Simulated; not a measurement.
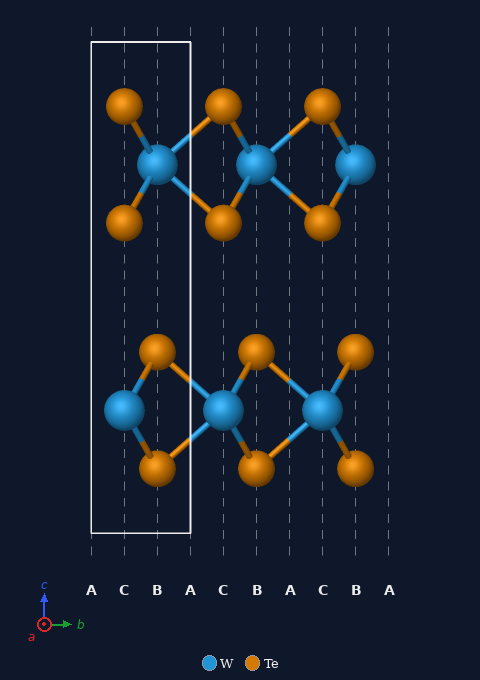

The picture looks along a close-packed row of the hexagonal mesh; c points upwards. The dashed lines mark the three columns A (0, 0), B (1/3, 2/3) and C (2/3, 1/3). The sequence starts with the first layer at or above the cell's origin.

System Te₂W (space group P6_3/mmc, No. 194); source of the atomic positions: the geometry relaxed with DFT, PAW plane waves, pbe, spin-orbit; the starting structure was generated, so it need not be a known form of this composition.

**Give the sequence of layers in one repeat, with element and column.**

Te(B) – W(C) – Te(B) – Te(C) – W(B) – Te(C) (six layers in 15.29 Å).

**How are the Te layers alone stacked?**

Te layers alone: BBCC, a sequence in which some neighbouring layers lie directly above each other.

**Which positions between or in the Te layers do the other atoms fill?**

W: two trigonal-prismatic sites (per hexagonal cell). Two of the four gaps between Te layers are empty, 4.02 Å wide.

**What short polytype symbol fits?**

Polytype symbol 2H, the symbol of a layered MX2 polytype (number of slabs in the repeat and lattice).

Cost: the run behind this (6 atoms in its input) took 12 min of wall time on 2 threads of Arm Neoverse N1. The command was `dft run input.yaml --threads 2 --pin off --max-ram 3584MiB --backend cpu --events-out ev --progress --plain --runs-dir out`. The host was shared, so the time is rough. The program was a development build.
